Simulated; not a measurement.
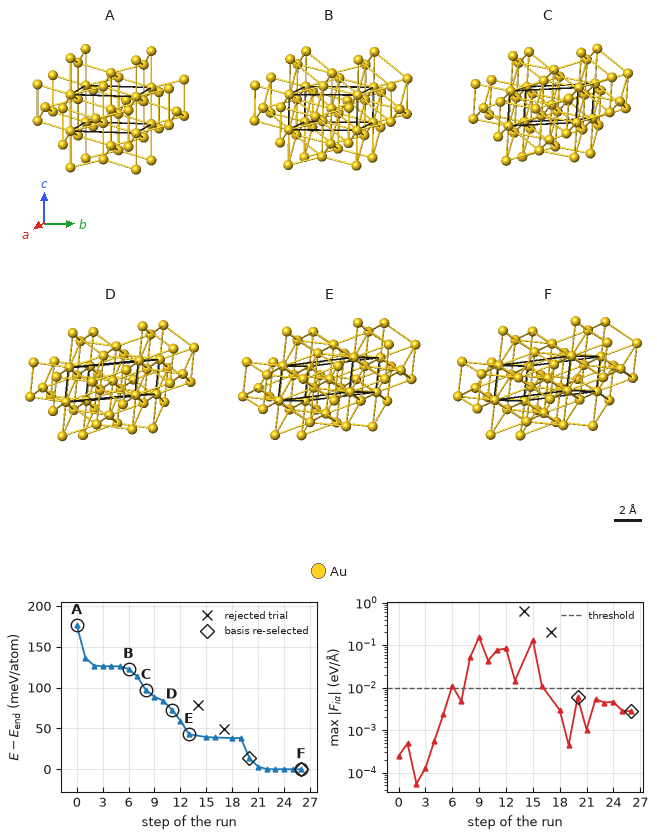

Frames of a relaxation of crystalline Au (a generated structure, set up in I4_1/amd), marked on the history of the run. A ball-and-stick model of the conventional cell (2 times the calculation's cell), seen slightly off an axis. Lengths and directions refer to the drawn axes.

Phase: beta-Sn type.

All numbers below come from DFT, PBEsol, plane waves (420 eV) with PAW, scalar-relativistic. Settings: plane-wave cutoff 420 eV; k-point mesh 13 × 13 × 9; occupations fermi dirac; smearing width 0.1 eV; no spin polarisation; cell and atoms relaxed; force threshold 0.01 eV/Å; at most 60 steps.

What happens along the run?

Answer. The largest moves relative to the cell, 0.067 Å, are those of Au atoms. The drawn cell changes as follows: a = b 5.072 → 5.518 Å (+8.8 %), c 2.769 → 2.767 Å (−0.1 %), α 90.0° → 75.5°, β 90.0° → 75.5°, γ 90.0° → 110.4°; the volume changes by −0.4 %. Among the contacts that change: Au–Au 3.844 → 2.829 Å, Au–Au 3.278 → 2.909 Å, Au–Au 2.629 → 2.908 Å, Au–Au 2.629 → 2.787 Å. Among the angles between lasting bonds that change: Au–Au–Au 94.0° → 61.0°, Au–Au–Au 94.0° → 112.6°, Au–Au–Au 74.7° → 90.0°. The space group (tolerance 0.01 Å) goes from I4_1/amd (No. 141) to Cmcm (No. 63). Over 22 accepted moves (26 points after the start) the energy falls by 177 meV per atom. Largest force component: 0.00025 eV/Å at the start, 0.0028 eV/Å at the end. Pressure: 7.73 GPa at the start and 0.00 GPa at the end. The line search rejected the trial steps at points 14, 17 of the run, counted from 0. At 2 points the geometry stayed and the basis and grid were re-selected for the new cell (energy shift of 24.6 meV per atom at most each time). The program noted that a PAW file was made for another functional than the run's. Energy changes below include the shifts from bases selected anew. From step 0 to 6: Au atoms move most (0.02 Å), volume +4.4 %, energy −53.7 meV per atom. From step 6 to 8: Au atoms move most (0.05 Å), volume −1.0 %, energy −25.8 meV per atom. From step 8 to 11: volume −1.4 %, energy −23.9 meV per atom. From step 11 to 13: volume −3.2 %, energy −30.2 meV per atom. From step 13 to 26: volume +1.0 %, energy −43.0 meV per atom.

```json
{"step": "0", "E − E(0), meV/atom": "0.00", "largest force component, eV/Å": "0.0002", "pressure, GPa": "7.73", "volume, Å³/atom": "17.805", "note": ""}
{"step": "1", "E − E(0), meV/atom": "-39.93", "largest force component, eV/Å": "0.0005", "pressure, GPa": "-4.66", "volume, Å³/atom": "19.289", "note": ""}
{"step": "2", "E − E(0), meV/atom": "-49.42", "largest force component, eV/Å": "0.0001", "pressure, GPa": "-1.36", "volume, Å³/atom": "18.794", "note": ""}
{"step": "3", "E − E(0), meV/atom": "-50.29", "largest force component, eV/Å": "0.0001", "pressure, GPa": "-0.04", "volume, Å³/atom": "18.622", "note": ""}
{"step": "4", "E − E(0), meV/atom": "-50.31", "largest force component, eV/Å": "0.0006", "pressure, GPa": "0.02", "volume, Å³/atom": "18.615", "note": ""}
{"step": "5", "E − E(0), meV/atom": "-50.48", "largest force component, eV/Å": "0.0024", "pressure, GPa": "0.09", "volume, Å³/atom": "18.606", "note": ""}
{"step": "6", "E − E(0), meV/atom": "-53.65", "largest force component, eV/Å": "0.0112", "pressure, GPa": "0.12", "volume, Å³/atom": "18.592", "note": ""}
{"step": "7", "E − E(0), meV/atom": "-62.82", "largest force component, eV/Å": "0.0048", "pressure, GPa": "0.16", "volume, Å³/atom": "18.543", "note": ""}
{"step": "8", "E − E(0), meV/atom": "-79.48", "largest force component, eV/Å": "0.0522", "pressure, GPa": "0.44", "volume, Å³/atom": "18.409", "note": ""}
{"step": "9", "E − E(0), meV/atom": "-87.57", "largest force component, eV/Å": "0.1563", "pressure, GPa": "0.77", "volume, Å³/atom": "18.249", "note": ""}
{"step": "10", "E − E(0), meV/atom": "-92.36", "largest force component, eV/Å": "0.0432", "pressure, GPa": "0.16", "volume, Å³/atom": "18.283", "note": ""}
{"step": "11", "E − E(0), meV/atom": "-103.35", "largest force component, eV/Å": "0.0767", "pressure, GPa": "0.00", "volume, Å³/atom": "18.159", "note": ""}
{"step": "12", "E − E(0), meV/atom": "-116.79", "largest force component, eV/Å": "0.0842", "pressure, GPa": "-0.03", "volume, Å³/atom": "17.899", "note": ""}
{"step": "13", "E − E(0), meV/atom": "-133.55", "largest force component, eV/Å": "0.0148", "pressure, GPa": "0.18", "volume, Å³/atom": "17.570", "note": ""}
{"step": "14", "E − E(0), meV/atom": "-98.13", "largest force component, eV/Å": "0.6467", "pressure, GPa": "2.68", "volume, Å³/atom": "17.279", "note": "rejected"}
{"step": "15", "E − E(0), meV/atom": "-137.14", "largest force component, eV/Å": "0.1327", "pressure, GPa": "0.00", "volume, Å³/atom": "17.549", "note": ""}
{"step": "16", "E − E(0), meV/atom": "-137.59", "largest force component, eV/Å": "0.0111", "pressure, GPa": "-1.35", "volume, Å³/atom": "17.645", "note": ""}
{"step": "17", "E − E(0), meV/atom": "-127.34", "largest force component, eV/Å": "0.2077", "pressure, GPa": "1.39", "volume, Å³/atom": "17.601", "note": "rejected"}
{"step": "18", "E − E(0), meV/atom": "-138.35", "largest force component, eV/Å": "0.0030", "pressure, GPa": "0.00", "volume, Å³/atom": "17.555", "note": ""}
{"step": "19", "E − E(0), meV/atom": "-138.35", "largest force component, eV/Å": "0.0004", "pressure, GPa": "-0.01", "volume, Å³/atom": "17.553", "note": ""}
{"step": "20", "E − E(0), meV/atom": "-162.96", "largest force component, eV/Å": "0.0059", "pressure, GPa": "2.44", "volume, Å³/atom": "17.553", "note": "same geometry, new basis"}
{"step": "21", "E − E(0), meV/atom": "-173.30", "largest force component, eV/Å": "0.0010", "pressure, GPa": "0.82", "volume, Å³/atom": "17.680", "note": ""}
{"step": "22", "E − E(0), meV/atom": "-176.41", "largest force component, eV/Å": "0.0053", "pressure, GPa": "0.43", "volume, Å³/atom": "17.696", "note": ""}
{"step": "23", "E − E(0), meV/atom": "-176.47", "largest force component, eV/Å": "0.0045", "pressure, GPa": "-0.06", "volume, Å³/atom": "17.749", "note": ""}
{"step": "24", "E − E(0), meV/atom": "-176.49", "largest force component, eV/Å": "0.0047", "pressure, GPa": "-0.06", "volume, Å³/atom": "17.748", "note": ""}
{"step": "25", "E − E(0), meV/atom": "-176.51", "largest force component, eV/Å": "0.0028", "pressure, GPa": "0.00", "volume, Å³/atom": "17.742", "note": ""}
{"step": "26", "E − E(0), meV/atom": "-176.56", "largest force component, eV/Å": "0.0028", "pressure, GPa": "0.00", "volume, Å³/atom": "17.742", "note": "same geometry, new basis"}
```

Run time: the PBEsol relaxation behind this (2 atoms in its input) took 87 s (wall time) on 2 threads (processor not recorded). The program was a development build.
